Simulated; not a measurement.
AlGaP₂: band-structure calculation

The run: band-structure calculation of AlGaP₂ (4 atoms in the cell). Method and program: DFT, r2SCAN, plane waves, PAW, no spin polarisation.

The structure was built on a prototype by a generator; it need not be a known phase. The geometry comes from this level: r2SCAN. Figures and captions count atoms from 1; the log counts them from 0 in places.

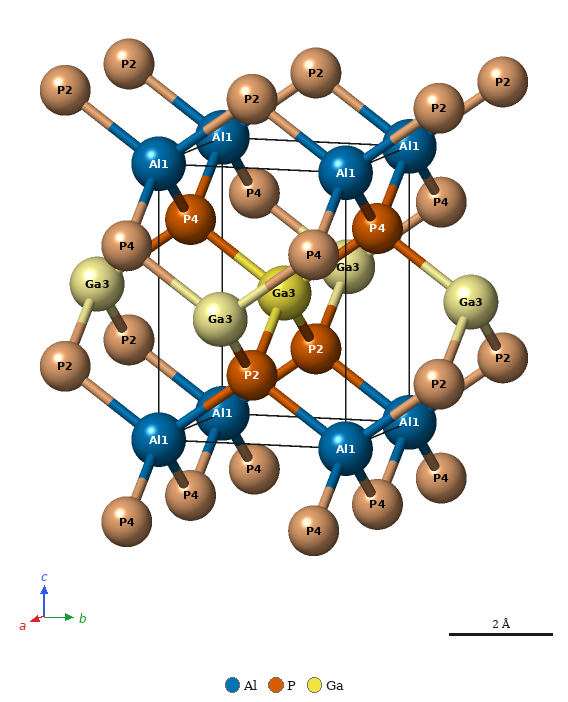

**Figure 1.** The structure as given in the input (ball-and-stick view of the cell of the calculation, seen slightly off an axis; neighbours outside the cell are drawn fainter; atoms are numbered from 1 in the order of the input).

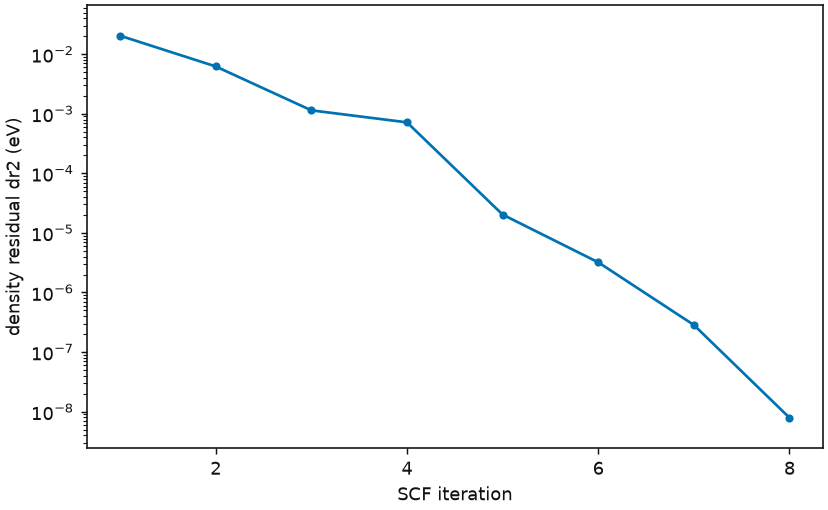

**Figure 2.** Convergence of the self-consistent field: density residual dr2 against the SCF iteration. The residual falls at every step.

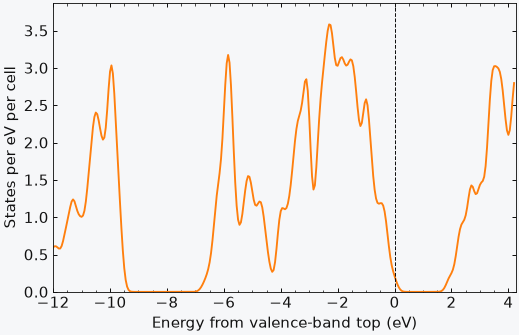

**Figure 3.** Density of states (the curve is built from the levels of the k mesh with Gaussians 0.3 eV wide, which also blur the band edges), with energies from the valence-band top. There is a gap of 1.92 eV on the k-point mesh. Small ripples come from the finite k-point mesh.

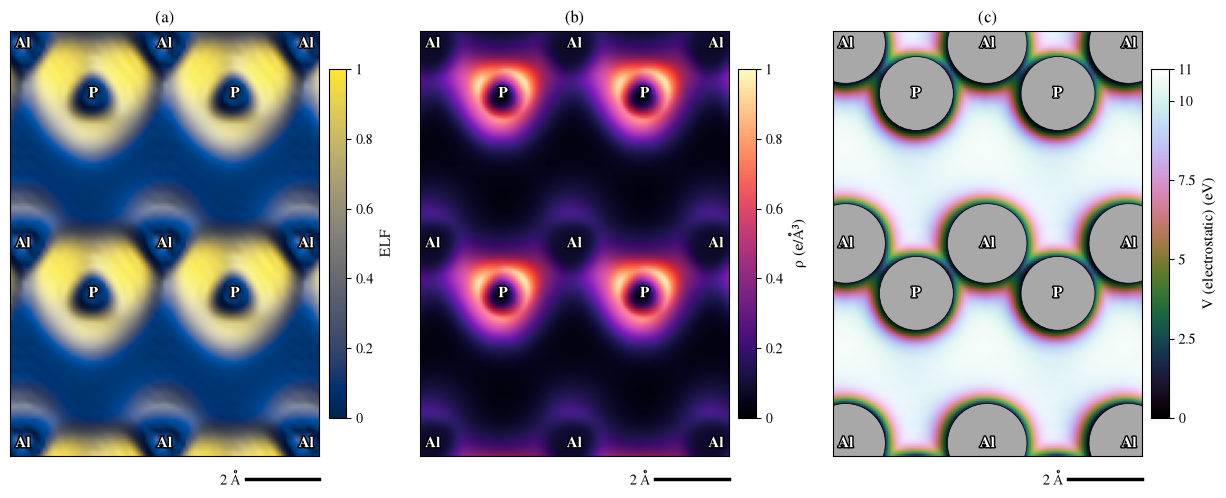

**Figure 4.** (a) electron localisation function; (b) valence pseudo-density; (c) electrostatic potential (local pseudopotential plus Hartree) felt by an electron on the (010) plane of the conventional cell. Grey discs, where drawn, cover atomic cores. Atoms in the plane: Al and P. Al–P (2.37 Å): ρ is about 0.54 e/Å³ halfway; the ELF peaks at about 0.95 between the atoms, which marks a shared electron pair. Away from the nuclei the density in this plane falls to 0.02 e/Å³ at its lowest. Outside the cores the potential energy rises away from the atoms and is highest about 2.4 Å from the nearest atoms; outside the discs it spans about 10 eV, and its zero is arbitrary. The fields are those of the smooth PAW valence density.

These pictures come from the run below.

Input
```yaml
crystal:
  lattice:
    - [3.8678918778, 0.0, 0.0]
    - [0.0, 3.8678918778, 0.0]
    - [0.0, 0.0, 5.4586812986]
  atoms:
    - { symbol: Al, position: [0.0, 0.0, 0.0] }
    - { symbol: P, position: [0.0, 0.5, 0.249813805] }
    - { symbol: Ga, position: [0.5, 0.5, 0.5] }
    - { symbol: P, position: [0.5, 0.0, 0.750186195] }
kpoints:
  mp_grid: { grid: [6, 6, 6] }
  band_path:
    path:
      - [0.0, 0.0, 0.0]
      - [0.0, 0.5, 0.0]
      - [0.5, 0.5, 0.0]
      - [0.0, 0.0, 0.5]
      - [0.0, 0.5, 0.5]
      - [0.5, 0.5, 0.5]
      - [0.463542, 0.463542, 0.0]
      - [0.0, 0.0, 0.05]
    npoints: 1
hamiltonian:
  xc: r2scan
scf:
  occupations: { method: fixed }
  n_extra_bands: 5
output:
  forces: true
  stress: true
  eigenvalues: true
  write_density: true
  write_potential: true
  elf: true
  volumetric_format: npy
```

Command:
```bash
dft run input.yaml --threads 2 --pin off --max-ram 2211MiB --backend cpu --events-out ev --progress --plain --runs-dir out
```

Output
```
scf.n_extra_bands = 5 over 13 filled bands (N_el = 26.0): the run solves 18 bands
Engine: dft, aarch64-unknown-linux-gnu
Pseudopotentials: kind: paw
Pseudopotential: Al, paw, valence charge 3, recommended cutoff 500 eV (meta_gga), Al.paw
Pseudopotential: P, paw, valence charge 5, recommended cutoff 500 eV (meta_gga), P.paw
Pseudopotential: Ga, paw, valence charge 13, recommended cutoff 500 eV (meta_gga), Ga.paw
Functional definition: r2SCAN
  parameter k0 = 0.174
  parameter k1 = 0.065
  parameter a1 = 4.9479
  exchange = r2scan_x(k0 = k0, k1 = k1, a1 = a1)
  correlation = r2scan_c
Crystal: 4 atoms, lattice volume = 81.665 Å³
Basis set: ecut = 500 eV, 2071 PW (Γ), exchange–correlation on 120×120×160 points (64 copies of the dense FFT grid, shifted against one another)
Bands: 18, of which v1, the nominal top of the filled ones, is band 13 counted from 1 (12 counted from 0)
Symmetry: 8 space group operations
Space group: P-4m2 (ITA 115), of the structure as read, at distance tolerance 4.3e-5 Å
k-points: 40 of 216 (time reversal used)
Non-local potential: Al, projectors of the file, l = 0: 2, l = 1: 2, l = 2: 1
Non-local potential: P, projectors of the file, l = 0: 2, l = 1: 2, l = 2: 2
Non-local potential: Ga, projectors of the file, l = 0: 2, l = 1: 2, l = 2: 3, l = 3: 1
PAW form: soft (Blöchl's): semilocal exchange-correlation on the pseudo side does not see the compensation charge
PAW frozen core: Al, regenerated for the run's functional (the file was generated under x = pbe(κ = 0.804, μ = 0.2195149727645171), c = pbe(β = 0.06672455060314922))
PAW frozen core: P, regenerated for the run's functional (the file was generated under x = pbe(κ = 0.804, μ = 0.2195149727645171), c = pbe(β = 0.06672455060314922))
PAW frozen core: Ga, regenerated for the run's functional (the file was generated under x = pbe(κ = 0.804, μ = 0.2195149727645171), c = pbe(β = 0.06672455060314922))
PAW one-centre angular grid: Al, 302 points (default); XC on 160 Gauss nodes
PAW one-centre angular grid: P, 302 points (default); XC on 160 Gauss nodes
PAW one-centre angular grid: Ga, 590 points (default); XC on 160 Gauss nodes
Initial density: superposition of atomic densities (neutral atoms: chi_scale 0, normalization atom), corrected by the library's trained network
Initial wavefunctions: pseudopotential atomic-orbital guess
Functional: x = r2scan, c = r2scan; τ floored in thin density (d = 2e-4 eV/Å³)
SCF iter   1: F=—  HF=-5851.491499 eV  |F-HF|=—  |Δ(HF+E_count)|=         —  Δρ=6.22e-3  dr2=2.04e-2  dr2_τ=2.02e-2  ethr=1.77e-3  ⟨swp⟩=5.0  Hψ=3454  notcnv=0  defer=113
preconditioner: auto → none  [insulator: Δε(μ)=1.866 eV  Ē_g=13.430 eV  n_scr=14 (ndim 8)  ℏωp=21.0 eV  f_vac=0.000  ε∞_Penn≈3.4]
SCF iter   2: F=—  HF=-5851.531695 eV  |F-HF|=—  |Δ(HF+E_count)|=   4.02e-2  Δρ=2.23e-3  dr2=6.22e-3  dr2_τ=1.10e-4  ethr=7.85e-5  ⟨swp⟩=3.0  Hψ=1726  notcnv=0  defer=119
SCF iter   3: F=—  HF=-5851.529847 eV  |F-HF|=—  |Δ(HF+E_count)|=   1.85e-3  Δρ=1.54e-3  dr2=1.14e-3  dr2_τ=1.56e-5  ethr=2.39e-5  ⟨swp⟩=2.5  Hψ=1308  notcnv=0  defer=120
SCF iter   4: F=—  HF=-5851.530275 eV  |F-HF|=—  |Δ(HF+E_count)|=   4.29e-4  Δρ=5.54e-4  dr2=7.17e-4  dr2_τ=6.46e-6  ethr=4.37e-6  ⟨swp⟩=3.5  Hψ=1408  notcnv=0  defer=120
SCF iter   5: F=—  HF=-5851.530071 eV  |F-HF|=—  |Δ(HF+E_count)|=   2.05e-4  Δρ=1.34e-4  dr2=2.03e-5  dr2_τ=1.39e-7  ethr=2.76e-6  ⟨swp⟩=2.0  Hψ=965  notcnv=0  defer=119
SCF iter   6: F=—  HF=-5851.530065 eV  |F-HF|=—  |Δ(HF+E_count)|=   5.42e-6  Δρ=5.30e-5  dr2=3.21e-6  dr2_τ=3.56e-8  ethr=7.80e-8  ⟨swp⟩=2.0  Hψ=1221  notcnv=0  defer=112
SCF iter   7: F=—  HF=-5851.530065 eV  |F-HF|=—  |Δ(HF+E_count)|=   3.26e-7  Δρ=1.51e-5  dr2=2.85e-7  dr2_τ=1.99e-9  ethr=1.24e-8  ⟨swp⟩=2.2  Hψ=920  notcnv=0  defer=112
SCF iter   8: F=-5851.530065 eV  HF=-5851.530065 eV  |F-HF|=2.49e-9  |Δ(HF+E_count)|=   7.54e-9  Δρ=2.48e-6  dr2=7.90e-9  dr2_τ=1.20e-10  ethr=3.85e-10  ⟨swp⟩=17.2  Hψ=6986  notcnv=0
SCF 1 converged in 8 iterations: F = -5851.530065 eV  dr2 = 7.90e-9
  greatest PAW one-centre occupation: 0.993 electrons in one spin orbital (limit 2), on the Ga atom at site 2 (counted from 0), in its partial waves of l = 2
NSCF: frozen V_eff on 8 k-points
SCF converged after 8 iterations
Free energy (F): -5851.530065 eV
Harris-Foulkes:  -5851.530065 eV  (|F-HF|=2.49e-9)
Internal energy: -5851.530065 eV  (E = F + TS)
E sigma→0 (E₀):  -5851.530065 eV
Fermi energy:    5.816778 eV
--- Per-component energies (eV) ---
  E_band       = -74.662197
  E_kinetic    = 279.375883
  E_local      = -2588.843251  (includes V_loc(G=0)·N_el)
  E_nonlocal   = 504.012401
  E_hartree    = 1193.462132
  E_xc         = -216.542220
  E_vxc        = -221.340022  (∫ρ·V_xc dr)
  E_paw        = -3629.189742  (= ΣΔE_a)
  E_vpaw       = -444.865727  (= ΣTr[D̂ρ^β])
  E_aug_tail   = -0.000042  (compensation charges beyond the density's cutoff)
  E_vtau       = 10.073594  (kinetic-family band-sum trace: ∫τ·v_τ [+ j·A + Jᵃ·Aᵃ] dr)
  E_ewald      = -1392.910363
  E_core_change = -0.894862  (= ΣΔE_core)
  E_smearing   = -0.000000  (= −TS)
  E_closure    = 0.000000  (closes the sum)
  Σ components = -5851.530065   (vs F -5851.530065, Δ=0.00e0)
--- Forces (eV/Å), atoms counted from 1 ---
  atom   1  Al    -0.00000000     0.00000000     0.00000000
  atom   2  P      0.00000000    -0.00000000     0.00092427
  atom   3  Ga    -0.00000000     0.00000000     0.00000000
  atom   4  P      0.00000000    -0.00000000    -0.00092427
  max |Σ_I F_I| component: 5.20e-17 eV/Å
--- Stress (GPa, compression-positive) ---
        0.018817       0.000000       0.000000
        0.000000       0.018817      -0.000000
        0.000000      -0.000000       0.009902
  P = ⅓ Tr σ = 0.0158 GPa (0.158 kbar)
--- Band table (eV; the first three rows and the last of 40) ---
  k-point 0: bands = ["-9.0022", "-8.9078", "-8.9078", "-8.8513", "-8.8186", "-6.6572", "-3.9007", "-0.3359", "3.3338", "3.3338", "5.7801", "5.8168", "5.8168", "7.7950", "8.0088", "9.2298", "10.3805", "10.3827"]
  k-point 1: bands = ["-9.0038", "-8.9080", "-8.9080", "-8.8508", "-8.8186", "-6.5440", "-4.2424", "0.1308", "3.4429", "3.4429", "5.1421", "5.5375", "5.5375", "7.7748", "8.4501", "9.7475", "10.0958", "10.8070"]
  k-point 2: bands = ["-9.0069", "-8.9083", "-8.9083", "-8.8500", "-8.8186", "-6.2181", "-4.9232", "1.1730", "3.7591", "3.7591", "3.9248", "4.9361", "4.9361", "8.0603", "9.1608", "9.4026", "10.6085", "11.8355"]
  k-point 39: bands = ["-8.9749", "-8.9749", "-8.8719", "-8.8502", "-8.8243", "-3.8380", "-3.8380", "-0.6233", "0.5515", "2.2485", "2.4611", "2.6336", "2.6336", "10.6793", "10.6793", "11.3688", "12.0362", "12.1336"]
```

File rho_z.tsv
```
# z_ang	rho[e/angstrom^3]
# format = dft-planar-average/11
# lattice	3.867891878	0.000000000	0.000000000
# lattice	0.000000000	3.867891878	0.000000000
# lattice	0.000000000	0.000000000	5.458681299
# sites	4
# site	13	0.000000000	0.000000000	0.000000000
# site	15	0.000000000	1.933945939	1.363653945
# site	31	1.933945939	1.933945939	2.729340649
# site	15	1.933945939	0.000000000	4.095027353
0.000000	1.265801e-1
0.136467	1.309347e-1
0.272934	1.436833e-1
0.409401	1.639266e-1
0.545868	1.889702e-1
0.682335	2.134163e-1
0.818802	2.305872e-1
0.955269	2.369548e-1
1.091736	2.349056e-1
1.228203	2.306003e-1
1.364670	2.289452e-1
1.501137	2.318418e-1
1.637604	2.386543e-1
1.774071	2.467985e-1
1.910538	2.540062e-1
2.047005	2.646027e-1
2.183473	3.005179e-1
2.319940	4.182753e-1
2.456407	6.862513e-1
2.592874	1.046384e0
2.729341	1.227848e0
2.865808	1.046384e0
3.002275	6.862513e-1
3.138742	4.182753e-1
3.275209	3.005179e-1
3.411676	2.646027e-1
3.548143	2.540062e-1
3.684610	2.467985e-1
3.821077	2.386543e-1
3.957544	2.318418e-1
4.094011	2.289452e-1
4.230478	2.306003e-1
4.366945	2.349056e-1
4.503412	2.369548e-1
4.639879	2.305872e-1
4.776346	2.134163e-1
4.912813	1.889702e-1
5.049280	1.639266e-1
5.185747	1.436833e-1
5.322214	1.309347e-1
```

Key numbers

| quantity | value |
| --- | --- |
| outcome | converged |
| space group (tolerance 0.01 Å) | P-4m2 (115) |
| electrons treated | 26 |
| free energy | −5851.5301 eV |
| Fermi energy | 5.817 eV |
| gap on the k-point mesh | 1.92 eV |
| pressure | 0.02 GPa |
| largest force (length of the vector) | 0.001 eV/Å |
| hardware | 2 threads of an Arm (aarch64) CPU, shared host |
| wall time | 11 s (CPU time 22 s) |
| peak memory | 0.46 GiB |
